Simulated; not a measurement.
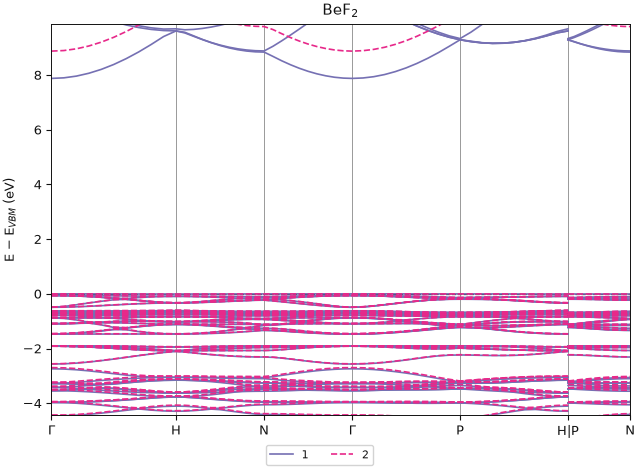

Band structures of BeF₂, space group Im-3, 24 atoms in the cell, by two methods on the same cell. Each is counted from its own valence-band top.

### Which curve is which? The methods: r2SCAN, PBE.

1 is PBE; 2 is r2SCAN. PBE gives a gap of 7.88 eV along the path and r2SCAN gives a gap of 8.87 eV along the path.

Settings. PBE: DFT PBE, scalar-relativistic, plane waves, PAW, no spin polarisation, 4×4×4 k mesh, 420 eV cutoff, Gaussian smearing of 0.02 eV. r2SCAN: DFT r2SCAN, scalar-relativistic, plane waves, PAW, no spin polarisation, 4×4×4 k mesh, 500 eV cutoff, Gaussian smearing of 0.02 eV.

The structure is an invented one, so it need not be a known or stable phase.

Time and hardware: of two timed runs behind this (inputs of 24 atoms), the shorter took 3.5 min of wall time and the longer 6.6 min, on one thread of Arm Neoverse V1. The hosts were shared, so the times are rough. The program was a development build.
